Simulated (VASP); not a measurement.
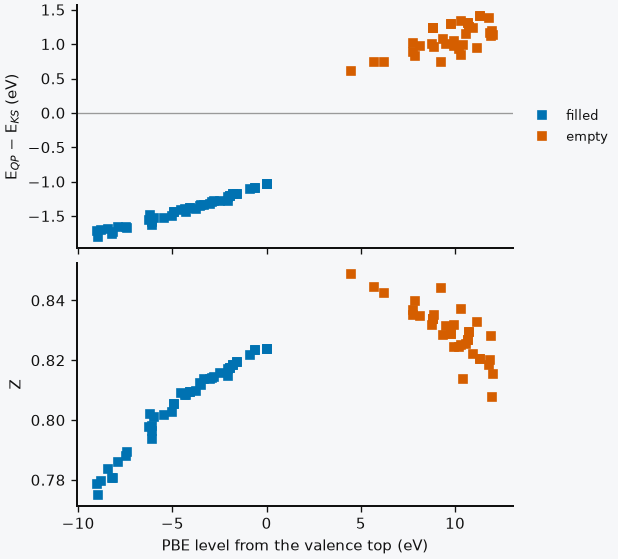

Write a caption with the findings.

Quasiparticle corrections against the Kohn-Sham levels, at the k points for which they were computed, with the renormalisation factor Z below. System: BN, space group F-43m (No. 216), 2 atoms in the cell, zincblende type. Computed with VASP 6.6.1: G0W0 (first step of an eigenvalue-self-consistent GW0 run) on PBE, plane waves, PAW, 6×6×6 k mesh, 500 eV cutoff, Gaussian smearing of 0.01 eV.

The gap on the mesh goes from 4.47 eV in PBE to 6.12 eV, an opening of 1.65 eV. The valence top moves by −1.03 eV and the conduction bottom by +0.62 eV. A rigid shift nearly does: within 3 eV of the edges the corrections spread by only 0.26 eV among the filled and 0.13 eV among the empty levels. Z is 0.82 at the valence top and 0.85 at the conduction bottom.

These values hold for 87 empty bands and a screening cutoff of 220 eV on this mesh, not for the basis limit.
